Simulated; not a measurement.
# Ga: relaxing the structure by PAW and LAPW, part 1 of 2

Aim: relax Ga (cell and atoms relaxed from 1.08 times the given volume) with PAW and LAPW. Both runs start alike, so that frozen cores can be judged against all electrons.

Program: an electronic-structure code. Level of theory: DFT PBEsol, scalar-relativistic. These are calculated values, not measurements.

**What is known from experiment.**

The phase meant is orthorhombic α-Ga, space group $Cmce$, stable at ambient pressure up to melting near $30\,^\circ\mathrm{C}$. All values come from reference works and serve as general checks, not fine tests.

The density of the solid is given as $5.91\ \mathrm{g\,cm^{-3}}$ [9], and the specific gravity at $20\,^\circ\mathrm{C}$ as $5.91$ [10]. The compressibility, $20\times10^{-13}\ \mathrm{cm^2\,dyn^{-1}}$ [11], corresponds to a bulk modulus of $50$ GPa, somewhat below the usual value of about $57$ GPa.

The cohesive energy is $64.8\ \mathrm{kcal\,mol^{-1}}$ [6]. The atomization enthalpy at $298.15$ K, $273.6\ \mathrm{kJ\,mol^{-1}}$ [5], is higher by between $2$ and $3\ \mathrm{kJ\,mol^{-1}}$ and includes thermal terms. The enthalpy of fusion, $80.12\ \mathrm{kJ\,kg^{-1}}$ [8], tests a model of the liquid as much as one of the crystal.

The Debye temperature is $325$ K [3]. The electronic specific heat coefficient is $0.60$ [3] or, for the normal state, $0.596\ \mathrm{mJ\,mol^{-1}\,K^{-2}}$ [7], the same within rounding. The superconducting transition is put at $1.08$ K [2], $1.083$ K [3] and $1.091$ K [4]; other forms of gallium, such as β-Ga and amorphous films, have transitions several kelvin higher.

Nuclear quadrupole resonance at $4.2$ K gives a $^{69}\mathrm{Ga}$ frequency of $11.3122$ MHz [1], a coupling $e^2Qq$ of $22.5$ MHz [1] and an asymmetry parameter of $17.9\,\%$ [1]. For spin $3/2$ the frequency follows from the other two, so these are not three independent tests. A computed field gradient must first be converted with the nuclear quadrupole moment, and only its magnitude compared.

The Ga $3d$ binding energy from X-ray photoemission is $18.5$ eV [12], on an older energy calibration. It is an electron removal energy, which a Kohn–Sham eigenvalue does not strictly represent.

Relative to a static calculation, zero-point motion lowers the cohesive energy by roughly $3\ \mathrm{kJ\,mol^{-1}}$, thermal expansion lowers the room-temperature density by roughly $1\,\%$, and electron–phonon coupling raises the electronic specific heat above its band value.

Sources

[1] a printed reference work, on nuclear quadrupole resonance data for metal compounds
[2] a printed reference work, on disorder dependence of superconducting transition temperatures
[3] a printed reference work, on magnetic transitions and superconducting properties of elements
[4] a printed reference work, on superconducting critical temperatures of elements and compounds
[5] a printed reference work, on atomization energies and heats of formation in teaching
[6] a printed reference work, on crystal bonding, cohesive energies and elasticity of elements
[7] a printed reference work, on thermodynamics and critical parameters of elemental superconductors
[8] a printed reference work, on heat storage materials for electronics cooling
[9] a printed reference work, on physical properties of inorganic compounds, iron to mercury
[10] a printed reference work, on cast iron grades and physical properties of metals
[11] a printed reference work, on pseudopotential theory of cohesion in simple metals
[12] a printed reference work, on photoelectron spectroscopy chemical shifts of metals and oxides

This is context; the session makes no direct comparison.

## 1. The structure to begin with

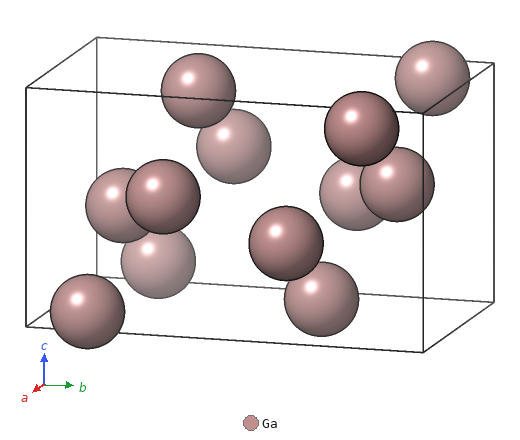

The starting structure, seen slightly off an axis (gallium pink). The cell drawn here is the conventional one.

Coordinates:

```cif
data_structure
_symmetry_space_group_name_H-M 'P 1'
_symmetry_Int_Tables_number 1
_cell_length_a 4.5639
_cell_length_b 4.5639
_cell_length_c 4.6416
_cell_angle_alpha 90.000
_cell_angle_beta 90.000
_cell_angle_gamma 118.885
_cell_volume 84.65
loop_
_atom_site_label
_atom_site_type_symbol
_atom_site_fract_x
_atom_site_fract_y
_atom_site_fract_z
_atom_site_occupancy
Ga1 Ga 0.84510 0.15490 0.08100 1
Ga2 Ga 0.65490 0.34510 0.58100 1
Ga3 Ga 0.15490 0.84510 0.91900 1
Ga4 Ga 0.34510 0.65490 0.41900 1
```

Atoms are numbered in the order of the input: Ga1, Ga2, Ga3, Ga4.

## 2. PAW with frozen cores

The input, input.yaml:

```yaml
crystal:
  lattice:
    - [2.320266362, -3.9300377182, 0.0]
    - [2.320266362, 3.9300377182, 0.0]
    - [0.0, 0.0, 4.6415587097]
  atoms:
    - { symbol: Ga, position: [0.8451, 0.1549, 0.081] }
    - { symbol: Ga, position: [0.6549, 0.3451, 0.581] }
    - { symbol: Ga, position: [0.1549, 0.8451, 0.919] }
    - { symbol: Ga, position: [0.3451, 0.6549, 0.419] }
kpoints:
  mp_grid: { grid: [9, 9, 7] }
scf:
  occupations: { method: fermi_dirac, width: 0.05 }
hamiltonian:
  xc: pbesol
  pseudopotentials: { kind: paw }
output:
  forces: true
  stress: true
  efg: { contact_densities: true }
relax:
  f_tol: 0.005
  max_steps: 80
  cell: {}
```

On the command line:

```sh
$ dft run input.yaml --threads 1 --pin off --max-ram 3072MiB --backend cpu --events-out ev --progress --plain --runs-dir out
```

The program printed, cut to the lines that bear on the results:

```text
[...]
Pseudopotentials: kind: paw
Pseudopotential: Ga, paw, valence charge 13, recommended cutoff 420 eV (normal)
Functional definition: PBEsol
[...]
Crystal: 4 atoms, lattice volume = 84.650 Å³
Basis set: ecut = 420 eV, 1661 PW (Γ), exchange–correlation on 64×64×64 points (8 copies of the dense FFT grid, shifted against one another)
Bands: 32, of which v1, the nominal top of the filled ones, is band 26 counted from 1 (25 counted from 0)
Symmetry: 8 space group operations
Space group: Cmce (ITA 64), of the structure as read, at distance tolerance 4.4e-5 Å
k-points: 100 of 567
[...]
SCF iter   1: F=—  HF=-14972.669821 eV  |F-HF|=—  |Δ(HF+E_count)|=         —  Δρ=1.98e-3  dr2=2.96e-3  ethr=1.77e-3  ⟨swp⟩=6.0  Hψ=12308  notcnv=0  defer=5
[...]
relax step   1: F+E_penalty+E_count = -14972.66639416 eV  Δ(F+E_penalty+E_count) = +0.000e0 eV  max|allowed force component| = 1.406e-1 eV/Å  Δτ_max = 0.0000 Å  P = -4.836 GPa  Ω = 84.650 Å³  (7 SCF iters, dr2 threshold 1.00e-7 eV, accepted)
[...]
relax step   2: F+E_penalty+E_count = -14972.80629807 eV  Δ(F+E_penalty+E_count) = -1.399e-1 eV  max|allowed force component| = 1.894e-1 eV/Å  Δτ_max = 0.0208 Å  P = +0.108 GPa  Ω = 76.275 Å³  energy of the carried Pulay correction = +1.922e-3 eV  (7 SCF iters, dr2 threshold 4.00e-7 eV, accepted)
[...]
relax step   3: F+E_penalty+E_count = -14972.81207486 eV  Δ(F+E_penalty+E_count) = -5.777e-3 eV  max|allowed force component| = 2.065e-2 eV/Å  Δτ_max = 0.0154 Å  P = -0.007 GPa  Ω = 76.329 Å³  energy of the carried Pulay correction = +1.909e-3 eV  (5 SCF iters, dr2 threshold 4.00e-7 eV, accepted)
[...]
SCF iter   5: F=-14972.812309 eV  HF=-14972.812309 eV  |F-HF|=7.62e-10  |Δ(HF+E_count)|=   2.72e-8  Δρ=1.53e-6  dr2=1.15e-9  ethr=3.99e-11  ⟨swp⟩=4.0  Hψ=11395  notcnv=0
```

## 3. The log goes on: cell and atoms relaxed from 1.08 times the given volume

Output, continued, cut to the lines that bear on the results:

```text
[...]
relax step   4: F+E_penalty+E_count = -14972.81230885 eV  Δ(F+E_penalty+E_count) = -2.340e-4 eV  max|allowed force component| = 8.739e-3 eV/Å  Δτ_max = 0.0032 Å  P = +0.004 GPa  Ω = 76.319 Å³  energy of the carried Pulay correction = +1.911e-3 eV  (5 SCF iters, dr2 threshold 4.63e-8 eV, accepted)
[...]
relax step   5: F+E_penalty+E_count = -14972.81239165 eV  Δ(F+E_penalty+E_count) = -8.280e-5 eV  max|allowed force component| = 6.814e-4 eV/Å  Δτ_max = 0.0053 Å  P = -0.001 GPa  Ω = 76.334 Å³  energy of the carried Pulay correction = +1.908e-3 eV  (6 SCF iters, dr2 threshold 4.77e-9 eV, accepted)
[...]
  atom   4  Ga V_zz =    -4.642225   η = 0.1994   by run symmetry: allowed
            electrostatic potential = -4132.506755 V   contact ρ = 187061.904258 e/Å³
--- Relaxed structure (5 steps of the walk, 5 accepted, 1 SCFs on fresh bases) ---
  F+E_penalty+E_count = -14972.81041279 eV   max|allowed force component| = 7.777e-4 eV/Å   (the final SCF, on the basis selected at the relaxed cell)
  cell:  # Å, volume = 76.3337 Å³
    - [2.2556144852134388, -3.7935057250742243, 8.613954375769583e-18]
    - [2.2556144852134388, 3.7935057250742243, 8.613954375769543e-18]
    - [1.7231717708198038e-17, -2.2802347208743836e-32, 4.46047202152918]
  atoms:
    - { symbol: Ga, position: [0.8443417790921162, 0.15565822090788378, 0.08459658981268114] }
    - { symbol: Ga, position: [0.6556582209078838, 0.3443417790921161, 0.584596589812681] }
    - { symbol: Ga, position: [0.15565822090788378, 0.8443417790921162, 0.9154034101873189] }
    - { symbol: Ga, position: [0.3443417790921161, 0.6556582209078838, 0.41540341018731874] }
```

It took 63 s on 1 thread of Intel Xeon Platinum 8259CL at 2.50GHz (Skylake/Cascade Lake), shared host; peak memory 0.57 GiB.

Relaxation path:

```tsv
step	energy from step 1 (eV/cell)	largest force component (eV/Å)	pressure (GPa)	volume (Å³)
1	0.0000	0.1406	-4.84	84.65
2	-0.1399	0.1894	0.11	76.28
3	-0.1457	0.0206	-0.01	76.33
4	-0.1459	0.0087	0.00	76.32
5	-0.1460	0.0007	0.00	76.33
6	-0.1440	0.0008	0.00	76.33
```

Step 1 is the start. Step 6 repeats the geometry before on a plane-wave basis chosen anew for that cell, so the energy can jump there without any move; the table keeps such jumps.

| input's cell | before | after | change |
| --- | --- | --- | --- |
| a (Å) | 4.564 | 4.413 | -3.3 % |
| b (Å) | 4.564 | 4.413 | -3.3 % |
| c (Å) | 4.642 | 4.460 | -3.9 % |
| γ (°) | 118.89 | 118.53 | -0.36° |
| volume (Å³/atom) | 21.16 | 19.08 | -9.8 % |

The largest move, 0.02 Å, apart from the change of the cell, is shared by several atoms, Ga4 among them.

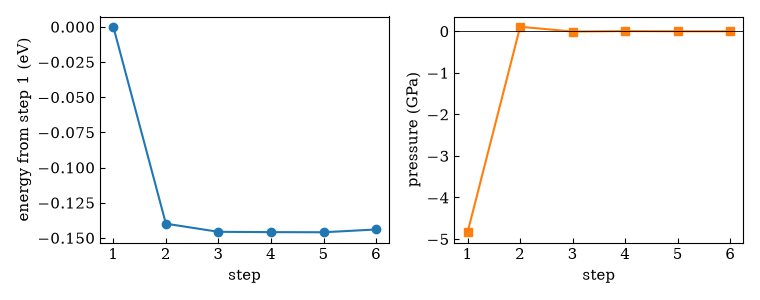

Energy and pressure along the PAW relaxation.

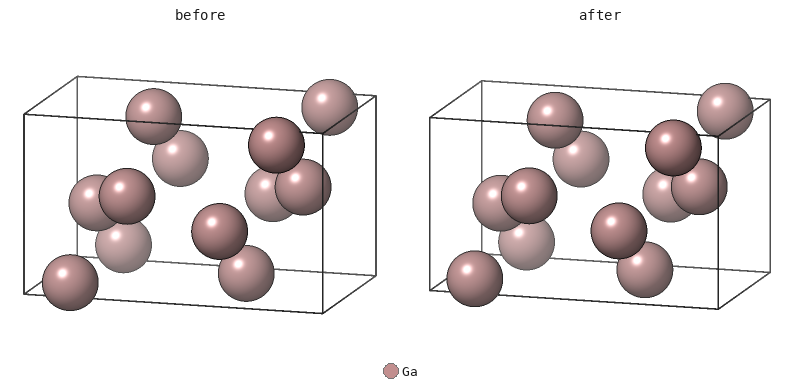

Before and after, at one scale.

(Continued in part 2 of 2.)
